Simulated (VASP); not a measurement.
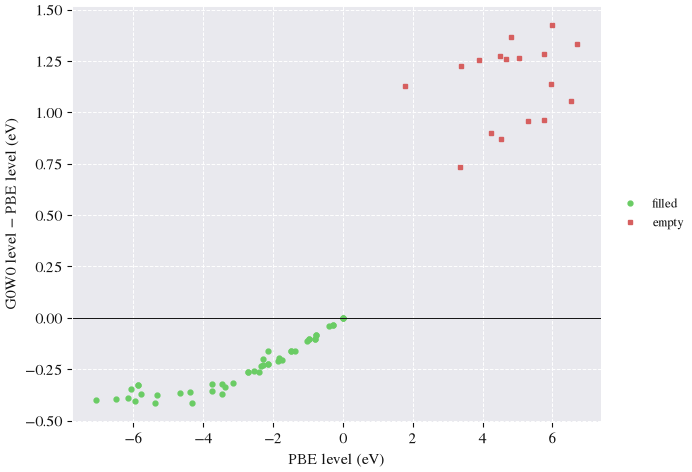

Change of each level from PBE to G0W0 against its PBE energy, both sets counted from their own valence top.

System: zincblende GaN, space group F-43m, 2 atoms in the primitive cell, relaxed with r2SCAN; cubic a = 4.498 Å. Starting point: PBE, VASP PAW GW set, no spin polarisation, no spin-orbit coupling, 6×6×6 k mesh, 500 eV cutoff, Gaussian smearing of 0.01 eV (VASP). Many-body step: G0W0 with empty bands 67, screening cutoff 120 eV and frequency points 64.

### What does G0W0 do to the gap?

Over the k points that were corrected, the smallest gap goes from 1.76 eV in PBE (direct at Γ) to 2.89 eV in G0W0 (direct at Γ), a change of +1.13 eV (+64 %).

### Is the valence band stretched or squeezed?

Down to 7.1 eV under the top, the filled levels drop by about 0.06 eV more for each eV of depth, so the valence band is stretched by about 6 %.

### Is the correction a rigid shift of the empty levels?

Counted from the valence top, the lowest empty level moves by +1.13 eV at Γ, +1.26 eV at L and +0.73 eV at X; over the 16 points that were corrected the shifts run from +0.73 to +1.43 eV: a spread of 0.70 eV on a mean of 1.13 eV, so one scissor shift doesn't describe this level. The top filled level also moves against the valence top, by −0.33 eV at (−0.33, 0.50, 0.17).

| k point | PBE direct gap (eV) | G0W0 direct gap (eV) |
| --- | --- | --- |
| Γ | 1.76 | 2.89 |
| L | 5.66 | 7.02 |
| X | 6.08 | 7.07 |

The filled d shell of Ga makes such GW gaps lie low. The k mesh is thin for GW. The usual form of GaN is wurtzite. Bands, cutoffs and mesh are finite, so these values aren't at the basis limit.
